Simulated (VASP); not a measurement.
# Gap of BN, level by level, part 2 of 5

Aim: the band gap of BN at many levels of theory on one cell, with the cost of each. LASPH is on for some levels and off for others; the table marks which. The start is a cell from a database of measured crystal structures.

VASP 6.6.1, plane waves and PAW; the level of theory is named at each step.

So far, least gap on mesh and path (eV): step 2 (bands, level LDA) 4.05.

### Step 3. Bands with PBEsol

This step: PBEsol; plane waves and PAW (B, N) (VASP 6.6.1).

PBEsol restores the gradient expansion of exchange and is tuned for the cells of solids.

File INCAR:

```
SYSTEM = BN
PREC = Accurate
ENCUT = 520
EDIFF = 1E-06
NELM = 100
ISMEAR = 0
SIGMA = 0.02
LREAL = .FALSE.
ALGO = Normal
GGA = PS
NBANDS = 22
LORBIT = 11
LWAVE = .FALSE.
LCHARG = .FALSE.
KPAR = 8
```

File POSCAR:

```
BN
1.0
    2.5039900000      0.0000000000      0.0000000000
   -1.2519950000      2.1685189508      0.0000000000
    0.0000000000      0.0000000000      6.6612000000
B N
2 2
Direct
    0.3333333333      0.6666666667      0.2500000000
    0.6666666667      0.3333333333      0.7500000000
    0.3333333333      0.6666666667      0.7500000000
    0.6666666667      0.3333333333      0.2500000000
```

File KPOINTS:

```
Automatic mesh
0
Gamma
6 6 2
0 0 0
```

File KPOINTS_OPT:

```
Line mode
16
Line-mode
Reciprocal
  0.00000000   0.00000000   0.00000000 GAMMA
  0.50000000   0.00000000   0.00000000 M

  0.50000000   0.00000000   0.00000000 M
  0.33333333   0.33333333   0.00000000 K

  0.33333333   0.33333333   0.00000000 K
  0.00000000   0.00000000   0.00000000 GAMMA

  0.00000000   0.00000000   0.00000000 GAMMA
  0.00000000   0.00000000   0.50000000 A

  0.00000000   0.00000000   0.50000000 A
  0.50000000   0.00000000   0.50000000 L

  0.50000000   0.00000000   0.50000000 L
  0.33333333   0.33333333   0.50000000 H

  0.33333333   0.33333333   0.50000000 H
  0.00000000   0.00000000   0.50000000 A

  0.50000000   0.00000000   0.50000000 L
  0.50000000   0.00000000   0.00000000 M

  0.33333333   0.33333333   0.00000000 K
  0.33333333   0.33333333   0.50000000 H
```

The projector-augmented-wave data sets are B and N (PBE family, release 64).

The run is started by

```
> mpirun -np 8 vasp_std
```

Numbers of over 12 decimals in the logs are rounded to 6 here.

Log:

```text
[banner, memory and clock lines left out]
running    8 mpi-ranks, on    1 nodes
 distrk:  each k-point on    1 cores,    8 groups
 distr:  one band on    1 cores,    1 groups

 POSCAR found type information on POSCAR B N
 POSCAR found :  2 types and       4 ions
 [... a notice as in an earlier step ...]

 [... a notice as in an earlier step ...]

 LDA part: xc-table for (Slater+PW92), standard interpolation
 POSCAR, INCAR and KPOINTS ok, starting setup
 FFT: planning ... GRIDC
 FFT: planning ... GRID_SOFT
 FFT: planning ... GRID
 WAVECAR not read
 entering main loop
       N       E                     dE             d eps       ncg     rms          rms(c)
DAV:   1     0.412717592529E+02    0.41272E+02   -0.75684E+03   616   0.674E+02
DAV:   2    -0.374660787304E+02   -0.78738E+02   -0.73317E+02   802   0.183E+02
DAV:   3    -0.399888419488E+02   -0.25228E+01   -0.25043E+01   776   0.290E+01
DAV:   6    -0.369363863196E+02    0.30638E+01   -0.23615E+00   698   0.122E+01    0.503E+00
DAV:   7    -0.366401393017E+02    0.29625E+00   -0.45764E-01   706   0.422E+00    0.313E+00
DAV:   8    -0.365567858289E+02    0.83353E-01   -0.14551E-01   716   0.219E+00    0.403E-01
DAV:   9    -0.365543428580E+02    0.24430E-02   -0.62074E-03   658   0.598E-01    0.192E-01
DAV:  10    -0.365549785733E+02   -0.63572E-03   -0.93010E-04   664   0.180E-01    0.314E-02
DAV:  11    -0.365550014476E+02   -0.22874E-04   -0.31899E-05   758   0.393E-02    0.167E-02
DAV:  12    -0.365550228042E+02   -0.21357E-04   -0.22925E-05   670   0.237E-02    0.257E-03
DAV:  13    -0.365550230814E+02   -0.27717E-06   -0.24627E-07   648   0.314E-03
   1 F= -.36555023E+02 E0= -.36555023E+02  d E =-.955818E-51
 Start KPOINTS_OPT (optional k-point list driver)
k-point batch [1-14\144]
       N       E                     dE             ncg
DAV:   1     0.128631165564E+03   -0.42233E+04      616
DAV:   2    -0.100728305006E+04   -0.11359E+04      806
DAV:   3    -0.104634226849E+04   -0.39059E+02      768
DAV:   4    -0.104647139242E+04   -0.12912E+00      664
DAV:   5    -0.104647182538E+04   -0.43296E-03      772
DAV:   6    -0.104647182802E+04   -0.26452E-05      684
DAV:   7    -0.104647182804E+04   -0.20517E-07      632
[...]
k-point batch [141-144\144]
       N       E                     dE             ncg
DAV:   1     0.860425402016E+04   -0.35326E+04      176
DAV:   2     0.833881022166E+04   -0.26544E+03      214
DAV:   3     0.833094597225E+04   -0.78642E+01      224
DAV:   4     0.833091655246E+04   -0.29420E-01      188
DAV:   5     0.833091643403E+04   -0.11843E-03      208
DAV:   6     0.833091643335E+04   -0.67707E-06      204
```

It took 12 s on 8 MPI ranks of AMD EPYC 7R43, shared host; peak memory 1 GiB; 90 s of CPU time.

OUTCAR, selected parts (step 3):

```text
 Found     14 irreducible k-points:

   NELECT =      16.0000    total number of electrons

 E-fermi :   2.3710

 k-point     1 :       0.0000    0.0000    0.0000
  band No.  band energies     occupation
    ...
      4      -1.9753      2.00000
      5       0.8642      2.00000
      6       0.8642      2.00000
      7       0.9008      2.00000
      8       0.9008      2.00000
      9       7.2004      0.00000
     10      12.3028      0.00000
     11      13.6824      0.00000
     12      13.6824      0.00000
     13      13.8062      0.00000
    ...

 k-point     2 :       0.1667    0.0000    0.0000
  band No.  band energies     occupation
    ...
      4      -1.3114      2.00000
      5      -1.1169      2.00000
      6      -1.0781      2.00000
      7      -0.0369      2.00000
      8       0.0121      2.00000
      9       8.0989      0.00000
     10      11.8525      0.00000
     11      13.1012      0.00000
     12      13.2592      0.00000
     13      13.6069      0.00000
    ...

  Total        0.1920953      0.1920953      0.1724216      0.0000000      0.0000000      0.0000000
  in kB        8.5090115      8.5090115      7.6375494      0.0000000      0.0000000      0.0000000
  external PRESSURE =       8.2185242 kB  Pullay stress =       0.0000000 kB

 POSITION                                       TOTAL-FORCE (eV/Angst)
 -----------------------------------------------------------------------------------
     -0.00000      1.44568      1.66530         0.000000     -0.000000      0.000000
      1.25200      0.72284      4.99590        -0.000000      0.000000      0.000000
     -0.00000      1.44568      4.99590         0.000000     -0.000000      0.000000
      1.25200      0.72284      1.66530        -0.000000     -0.000000      0.000000
 -----------------------------------------------------------------------------------
    total drift:                               -0.000000      0.000000      0.000000

  FREE ENERGIE OF THE ION-ELECTRON SYSTEM (eV)
  ---------------------------------------------------
  free  energy   TOTEN  =       -36.5550230814 eV

  energy  without entropy=      -36.5550230814  energy(sigma->0) =      -36.55502308

 total charge
# of ion       s       p       d       tot
------------------------------------------
    1        0.742   1.426   0.000   2.169
    2        0.742   1.426   0.000   2.169
    3        1.220   2.788   0.000   4.008
    4        1.220   2.788   0.000   4.008
--------------------------------------------------
tot          3.926   8.428   0.000  12.354

[... 9 parts as in an earlier step ...]

[... 5 further parts left out ...]
```

The PAW data sets were made with PBE, which is usual practice but a small mismatch for other functionals.

Numbers from this step:

| Property | Result |
| --- | --- |
| free energy (TOTEN) | -36.56 eV |
| Fermi energy | 2.371 eV |
| pressure | 0.8219 GPa |
| least gap on mesh and path | 4.120 eV |
| least direct gap on mesh and path | 4.562 eV |

The electronic bands at the labelled points (eV, zero at the valence-band top; v1 is the highest filled band, c1 the lowest empty one):

| point | v4 | v3 | v2 | v1 | c1 | c2 | c3 | c4 |
| --- | --- | --- | --- | --- | --- | --- | --- | --- |
| Γ | -1.34 | -1.34 | -1.30 | -1.30 | 5.00 | 10.10 | 11.48 | 11.48 |
| M | -4.16 | -4.10 | -1.50 | -0.48 | 4.12 | 5.52 | 9.41 | 9.86 |
| K | -7.15 | -7.15 | -0.12 | -0.12 | 4.74 | 4.74 | 10.49 | 13.06 |
| Γ | -1.34 | -1.34 | -1.30 | -1.30 | 5.00 | 10.10 | 11.48 | 11.48 |
| A | -1.32 | -1.32 | -1.32 | -1.32 | 7.39 | 7.39 | 11.54 | 11.54 |
| L | -4.13 | -4.13 | -0.97 | -0.97 | 4.59 | 4.59 | 9.82 | 9.82 |
| H | -7.16 | -7.16 | -0.04 | -0.04 | 4.52 | 4.52 | 11.71 | 11.71 |
| A | -1.32 | -1.32 | -1.32 | -1.32 | 7.39 | 7.39 | 11.54 | 11.54 |
| jump to L | -4.13 | -4.13 | -0.97 | -0.97 | 4.59 | 4.59 | 9.82 | 9.82 |
| M | -4.16 | -4.10 | -1.50 | -0.48 | 4.12 | 5.52 | 9.41 | 9.86 |
| jump to K | -7.15 | -7.15 | -0.12 | -0.12 | 4.74 | 4.74 | 10.49 | 13.06 |
| H | -7.16 | -7.16 | -0.04 | -0.04 | 4.52 | 4.52 | 11.71 | 11.71 |

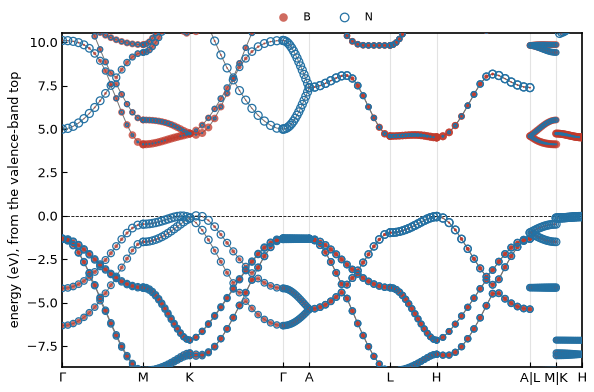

Electronic bands along the path; dots are coloured as in the legend, and their area grows with the weight.

The gap is 4.12 eV, indirect. Against LDA that is +0.07 eV; the cost is about the same.

### Step 4. Bands with PBE

This step: PBE; plane waves and PAW (B, N) (VASP 6.6.1).

PBE, the usual starting point, adds the gradient of the density.

Edit INCAR of step 3 so:

```diff
@@ -9,3 +9,3 @@
 ALGO = Normal
-GGA = PS
+GGA = PE
 NBANDS = 22
```

POSCAR is that of step 3.

KPOINTS is that of step 3.

KPOINTS_OPT is that of step 3.

The run is started by

```
> mpirun -np 8 vasp_std
```

Log:

```text
[banner, memory and clock lines left out]
running    8 mpi-ranks, on    1 nodes
[...]
[... a notice as in an earlier step ...]

 LDA part: xc-table for (Slater+PW92), standard interpolation
 POSCAR, INCAR and KPOINTS ok, starting setup
[...]
entering main loop
       N       E                     dE             d eps       ncg     rms          rms(c)
DAV:   1     0.430856522491E+02    0.43086E+02   -0.75887E+03   616   0.674E+02
DAV:   2    -0.361634500283E+02   -0.79249E+02   -0.74032E+02   802   0.184E+02
DAV:   3    -0.387062449186E+02   -0.25428E+01   -0.25243E+01   776   0.292E+01
DAV:   4    -0.387179013086E+02   -0.11656E-01   -0.11656E-01   706   0.220E+00
[...]
DAV:  11    -0.351470867583E+02   -0.38444E-04   -0.47705E-05   762   0.502E-02    0.198E-02
DAV:  12    -0.351471138102E+02   -0.27052E-04   -0.30747E-05   646   0.286E-02    0.328E-03
DAV:  13    -0.351471142969E+02   -0.48668E-06   -0.39798E-07   678   0.377E-03
   1 F= -.35147114E+02 E0= -.35147114E+02  d E =-.476852E-12
 Start KPOINTS_OPT (optional k-point list driver)
k-point batch [1-14\144]
       N       E                     dE             ncg
DAV:   1     0.153612343022E+03   -0.41983E+04      616
DAV:   2    -0.990511482489E+03   -0.11441E+04      814
DAV:   3    -0.102949718220E+04   -0.38986E+02      768
DAV:   4    -0.102962860393E+04   -0.13142E+00      670
DAV:   5    -0.102962906784E+04   -0.46392E-03      764
DAV:   6    -0.102962907082E+04   -0.29746E-05      684
DAV:   7    -0.102962907084E+04   -0.22984E-07      646
[...]
k-point batch [141-144\144]
       N       E                     dE             ncg
DAV:   1     0.861037006215E+04   -0.35265E+04      176
DAV:   2     0.834330526406E+04   -0.26706E+03      214
DAV:   3     0.833541899225E+04   -0.78863E+01      224
DAV:   4     0.833538887425E+04   -0.30118E-01      188
DAV:   5     0.833538874965E+04   -0.12459E-03      208
DAV:   6     0.833538874892E+04   -0.72849E-06      204
```

Run time: 13 s. Hardware: 8 MPI ranks; peak memory 1 GiB; 91 s of CPU time.

Parts of OUTCAR (step 4):

```text
  Total        0.8647834      0.8647834      0.6238508      0.0000000      0.0000000      0.0000000
  in kB       38.3062520     38.3062520     27.6339558      0.0000000      0.0000000      0.0000000
  external PRESSURE =      34.7488199 kB  Pullay stress =       0.0000000 kB

 POSITION                                       TOTAL-FORCE (eV/Angst)
 -----------------------------------------------------------------------------------
     -0.00000      1.44568      1.66530        -0.000000     -0.000000      0.000000
      1.25200      0.72284      4.99590         0.000000      0.000000      0.000000
     -0.00000      1.44568      4.99590        -0.000000     -0.000000      0.000000
      1.25200      0.72284      1.66530        -0.000000      0.000000      0.000000
 -----------------------------------------------------------------------------------
    total drift:                               -0.000000      0.000000      0.000000

  FREE ENERGIE OF THE ION-ELECTRON SYSTEM (eV)
  ---------------------------------------------------
  free  energy   TOTEN  =       -35.1471142969 eV

  energy  without entropy=      -35.1471142969  energy(sigma->0) =      -35.14711430

[... 2 parts as in an earlier step ...]

[... 1 further part left out ...]
[key lines of the parts left out:]
E-fermi :   2.3381
```

At this level the cell is under a pressure of 3.5 GPa, so at these settings it is away from equilibrium.

The electronic bands at the labelled points (eV, zero at the valence-band top; v1 is the highest filled band, c1 the lowest empty one):

| point | v4 | v3 | v2 | v1 | c1 | c2 | c3 | c4 |
| --- | --- | --- | --- | --- | --- | --- | --- | --- |
| Γ | -1.36 | -1.36 | -1.33 | -1.33 | 5.20 | 10.24 | 11.52 | 11.52 |
| M | -4.17 | -4.11 | -1.47 | -0.48 | 4.24 | 5.59 | 9.50 | 9.93 |
| K | -7.18 | -7.18 | -0.12 | -0.12 | 4.80 | 4.80 | 10.76 | 13.18 |
| Γ | -1.36 | -1.36 | -1.33 | -1.33 | 5.20 | 10.24 | 11.52 | 11.52 |
| A | -1.35 | -1.35 | -1.35 | -1.35 | 7.55 | 7.55 | 11.58 | 11.58 |
| L | -4.14 | -4.14 | -0.96 | -0.96 | 4.69 | 4.69 | 9.88 | 9.88 |
| H | -7.19 | -7.19 | -0.04 | -0.04 | 4.60 | 4.60 | 11.98 | 11.98 |
| A | -1.35 | -1.35 | -1.35 | -1.35 | 7.55 | 7.55 | 11.58 | 11.58 |
| jump to L | -4.14 | -4.14 | -0.96 | -0.96 | 4.69 | 4.69 | 9.88 | 9.88 |
| M | -4.17 | -4.11 | -1.47 | -0.48 | 4.24 | 5.59 | 9.50 | 9.93 |
| jump to K | -7.18 | -7.18 | -0.12 | -0.12 | 4.80 | 4.80 | 10.76 | 13.18 |
| H | -7.19 | -7.19 | -0.04 | -0.04 | 4.60 | 4.60 | 11.98 | 11.98 |

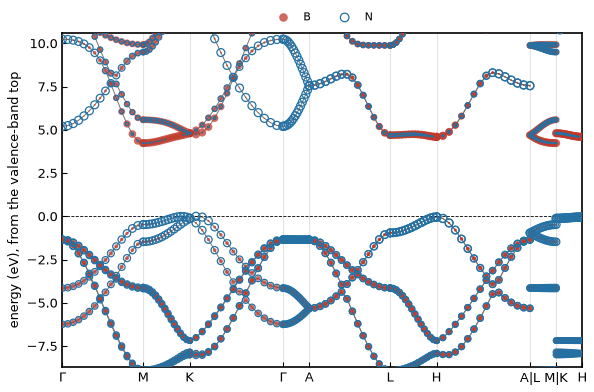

Electronic bands along the path; dots are coloured as in the legend, and their area grows with the weight.

The gap is 4.23 eV, indirect. Against LDA that is +0.19 eV; the cost is about the same.

### Step 5. Bands with r2SCAN

This step: r2SCAN; plane waves and PAW (B, N) (VASP 6.6.1).

r2SCAN adds the kinetic-energy density, costs more than a GGA and is run with LASPH.

Edit INCAR of step 4 so:

```diff
@@ -9,3 +9,4 @@
 ALGO = Normal
-GGA = PE
+METAGGA = R2SCAN
+LASPH = .TRUE.
 NBANDS = 22
```

POSCAR is that of step 4.

KPOINTS is that of step 4.

KPOINTS_OPT is that of step 4.

The run is started by

```
> mpirun -np 8 vasp_std
```

Log:

```text
[banner, memory and clock lines left out]
running    8 mpi-ranks, on    1 nodes
[...]
[... a notice as in an earlier step ...]

 [... a notice as in an earlier step ...]

 LDA part: xc-table for (None), standard interpolation
 POSCAR, INCAR and KPOINTS ok, starting setup
[...]
entering main loop
       N       E                     dE             d eps       ncg     rms          rms(c)
DAV:   1     0.366514546004E+02    0.36651E+02   -0.77623E+03   616   0.692E+02
DAV:   2    -0.440596756081E+02   -0.80711E+02   -0.75165E+02   816   0.188E+02
DAV:   3    -0.466552854647E+02   -0.25956E+01   -0.25765E+01   776   0.299E+01
DAV:   4    -0.466671776024E+02   -0.11892E-01   -0.11891E-01   692   0.224E+00
[...]
DAV:  11    -0.385915852876E+02   -0.14110E-03   -0.22868E-04   672   0.121E-01    0.211E-02
DAV:  12    -0.385915960589E+02   -0.10771E-04   -0.22489E-05   718   0.304E-02    0.912E-03
DAV:  13    -0.385915965240E+02   -0.46515E-06   -0.12776E-06   676   0.847E-03
   1 F= -.38591597E+02 E0= -.38591597E+02  d E =-.579302E-14
 Start KPOINTS_OPT (optional k-point list driver)
k-point batch [1-14\144]
       N       E                     dE             ncg
DAV:   1     0.698877864423E+02   -0.42820E+04      616
DAV:   2    -0.112004540154E+04   -0.11899E+04      814
DAV:   3    -0.116008613905E+04   -0.40041E+02      756
DAV:   4    -0.116021408856E+04   -0.12795E+00      676
DAV:   5    -0.116021452209E+04   -0.43354E-03      778
DAV:   6    -0.116021452481E+04   -0.27165E-05      696
DAV:   7    -0.116021452483E+04   -0.20109E-07      668
[...]
k-point batch [141-144\144]
       N       E                     dE             ncg
DAV:   1     0.858030425450E+04   -0.35566E+04      176
DAV:   2     0.830315495150E+04   -0.27715E+03      220
DAV:   3     0.829511612927E+04   -0.80388E+01      224
DAV:   4     0.829508730222E+04   -0.28827E-01      188
DAV:   5     0.829508718871E+04   -0.11351E-03      208
DAV:   6     0.829508718809E+04   -0.61967E-06      218
```

The job ended after 45 s (8 MPI ranks; peak memory 1.1 GiB).

OUTCAR, selected parts (step 5):

```text
  Total       -0.1409649     -0.1409649      0.1449329      0.0000000     -0.0000000      0.0000000
  in kB       -6.2441493     -6.2441493      6.4199133      0.0000000     -0.0000000      0.0000000
  external PRESSURE =      -2.0227951 kB  Pullay stress =       0.0000000 kB

 POSITION                                       TOTAL-FORCE (eV/Angst)
 -----------------------------------------------------------------------------------
     -0.00000      1.44568      1.66530         0.000000      0.000000      0.000000
      1.25200      0.72284      4.99590         0.000000     -0.000000      0.000000
     -0.00000      1.44568      4.99590         0.000000     -0.000000     -0.000000
      1.25200      0.72284      1.66530        -0.000000      0.000000      0.000000
 -----------------------------------------------------------------------------------
    total drift:                               -0.000000      0.000000      0.000000

  FREE ENERGIE OF THE ION-ELECTRON SYSTEM (eV)
  ---------------------------------------------------
  free  energy   TOTEN  =       -38.5915965240 eV

  energy  without entropy=      -38.5915965240  energy(sigma->0) =      -38.59159652

[... 2 parts as in an earlier step ...]

[... 1 further part left out ...]
[key lines of the parts left out:]
E-fermi :   2.0878
```

The electronic bands at the labelled points (eV, zero at the valence-band top; v1 is the highest filled band, c1 the lowest empty one):

| point | v4 | v3 | v2 | v1 | c1 | c2 | c3 | c4 |
| --- | --- | --- | --- | --- | --- | --- | --- | --- |
| Γ | -1.39 | -1.39 | -1.36 | -1.36 | 5.57 | 11.00 | 12.26 | 12.26 |
| M | -4.33 | -4.26 | -1.48 | -0.48 | 4.84 | 6.28 | 10.17 | 10.62 |
| K | -7.50 | -7.50 | -0.12 | -0.12 | 5.54 | 5.54 | 11.20 | 14.01 |
| Γ | -1.39 | -1.39 | -1.36 | -1.36 | 5.57 | 11.00 | 12.26 | 12.26 |
| A | -1.37 | -1.37 | -1.37 | -1.37 | 8.05 | 8.05 | 12.32 | 12.32 |
| L | -4.30 | -4.30 | -0.96 | -0.96 | 5.31 | 5.31 | 10.59 | 10.59 |
| H | -7.51 | -7.51 | -0.04 | -0.04 | 5.31 | 5.31 | 12.47 | 12.47 |
| A | -1.37 | -1.37 | -1.37 | -1.37 | 8.05 | 8.05 | 12.32 | 12.32 |
| jump to L | -4.30 | -4.30 | -0.96 | -0.96 | 5.31 | 5.31 | 10.59 | 10.59 |
| M | -4.33 | -4.26 | -1.48 | -0.48 | 4.84 | 6.28 | 10.17 | 10.62 |
| jump to K | -7.50 | -7.50 | -0.12 | -0.12 | 5.54 | 5.54 | 11.20 | 14.01 |
| H | -7.51 | -7.51 | -0.04 | -0.04 | 5.31 | 5.31 | 12.47 | 12.47 |

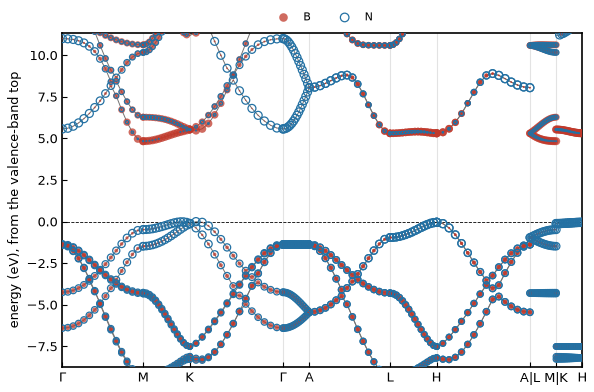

Electronic bands along the path; dots are coloured as in the legend, and their area grows with the weight.

The gap is 4.84 eV, indirect. Against LDA that is +0.79 eV; this run took 3.9 times the core time.

(Continued in part 3 of 5.)

[Lines on the potential files, build, host, timing and source positions are cut from VASP's logs without a mark.]

[Logs are printed without paths, hosts, clocks, repeated set-up lines and the standing remarks that a program may print on its own settings, such as how far it seeks lower states.]

[Hosts, paths, dates, database ids (printed as entryN), source tags and the programs' standing remarks are cut or masked in the printed files.]

[A measured line is paired with the nearest computed mode of its activity, which favours agreement.]

[In band tables of VASP the shares of atoms and orbitals are scaled to a sum of 1 inside the atoms' spheres.]
